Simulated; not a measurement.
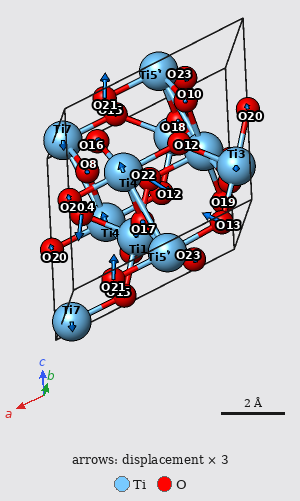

This is a relaxation of a crystal of Ti₇O₁₆ (a generated structure, set up in P1) (coarse preliminary run). The starting structure is drawn; blue arrows show the displacements (the part carried along by the change of the cell is left out), 3 times their true length.

The picture is a ball-and-stick view of the cell of the calculation (origin shifted), seen from a free direction.

Case: 1 of 8 Ti atoms taken out at random.

The calculation used DFT PBE+U, scalar-relativistic, plane waves, PAW.

Input
```yaml
crystal:
  lattice:
    - [4.6399446936, -4.6399446936, 0.0]
    - [-4.6399446936, -4.6399446936, 0.0]
    - [0.0, 4.6399446936, -6.0134469844]
  atoms:
    - { symbol: Ti, position: [0.5050782167, 0.5024446908, 0.0005902374] }
    - { symbol: Ti, position: [0.2493092707, 0.2468602319, 0.4977227026] }
    - { symbol: Ti, position: [0.994826675, 0.9938070428, 0.9989264087] }
    - { symbol: Ti, position: [0.6267109293, 0.1233000121, 0.2463966135] }
    - { symbol: Ti, position: [0.3800009623, 0.8732259933, 0.7491214714] }
    - { symbol: Ti, position: [0.1261587355, 0.6216657989, 0.2492027515] }
    - { symbol: Ti, position: [0.8678917405, 0.374659088, 0.7492835456] }
    - { symbol: O, position: [0.7504689073, 0.4437593528, 0.5009565206] }
    - { symbol: O, position: [0.5027580403, 0.1977592621, 0.9987158592] }
    - { symbol: O, position: [0.247752167, 0.940696658, 0.5024442632] }
    - { symbol: O, position: [0.9999272171, 0.6923912018, 0.0009063205] }
    - { symbol: O, position: [0.3141815917, 0.1259486743, 0.2496595021] }
    - { symbol: O, position: [0.0754461989, 0.8814564445, 0.761531673] }
    - { symbol: O, position: [0.8132255539, 0.6279157935, 0.2455524448] }
    - { symbol: O, position: [0.572683734, 0.3735150773, 0.7456879161] }
    - { symbol: O, position: [0.7540250137, 0.0521264988, 0.5013305122] }
    - { symbol: O, position: [0.5013205013, 0.8052730089, 0.9971086636] }
    - { symbol: O, position: [0.2522867071, 0.5505478639, 0.4990559064] }
    - { symbol: O, position: [0.9997473388, 0.2994404314, 0.9973488704] }
    - { symbol: O, position: [0.9290545239, 0.122350756, 0.2456288547] }
    - { symbol: O, position: [0.6836607959, 0.8780802391, 0.7512028065] }
    - { symbol: O, position: [0.4317600162, 0.6217736707, 0.2496227354] }
    - { symbol: O, position: [0.1827945232, 0.3791405449, 0.748476319] }
  symmetry: { detect: false }
basis:
  ecutwfc: 420
kpoints:
  mp_grid: { grid: [2, 2, 2], shift: [0.5, 0.5, 0.5] }
hamiltonian:
  xc: pbe
  hubbard: { sites: [{ species: Ti, l: d, u_eff: 4.0 }] }
scf:
  occupations: { method: gaussian, width: 0.1 }
  lower_state_search: "off"
output:
  forces: true
  stress: true
  eigenvalues: true
relax:
  adjacent_minimum: "off"
  f_tol: 0.04
  max_steps: 50
  cell: { stress_tol: 0.3 }
```

Command:
```bash
dft run input.yaml --threads 4 --pin off --max-ram 9216MiB --backend cpu --events-out ev --progress --plain --runs-dir out
```

Question: Which element moves most?

Answer: Oxygen: up to 0.30 Å, against 0.13 Å for titanium.

Question: What did the optimiser do to the structure, and how much energy did it gain?

Answer: The largest moves relative to the cell, 0.30 Å, are those of O14 and O22. O22 goes along [−2 −1 −2]. By element the largest moves are O 0.30 Å, Ti 0.13 Å. Cell: a 6.562 → 6.631 Å (+1.1 %), b 6.562 → 6.610 Å (+0.7 %), c 7.595 → 7.663 Å (+0.9 %), α 115.6° → 115.5°, γ 90.0° → 90.2°. Volume +2.8 %. Among the contacts that change: Ti4–Ti7 3.025 → 2.817 Å, Ti4–Ti5 2.990 → 3.152 Å, Ti3–O20 1.934 → 2.089 Å, Ti6–Ti7 3.007 → 3.152 Å. Among the angles between lasting bonds that change: Ti3–O21–Ti5 129.8° → 148.5°, Ti1–O14–Ti6 130.2° → 148.7°, Ti1–O22–Ti6 130.8° → 148.5°. Within 0.06 Å the space group is P1 at the start and Immm at the end; at a tighter tolerance it can be lower. After 7 accepted moves (8 points after the start) the energy has fallen by 1.458 eV per cell of the calculation. The largest force component goes from 2.3 to 0.019 eV/Å. The pressure goes from −0.76 to 0.26 GPa. The SCF was repeated once at an unchanged geometry on a basis and grid sized afresh for the cell, which shifted the energy by 36.9 meV per cell of the calculation at most.

Limits of the set-up: the k-point mesh may be coarse for a cell with partly filled bands.

Timing: the PBE+U cell relaxation behind this (23 atoms in its input) took 1.9 min (wall time) on 4 threads of Intel Xeon Platinum 8259CL (Skylake/Cascade Lake), with a peak memory of 0.94 GiB. The host was shared with other jobs. The program was a development build.
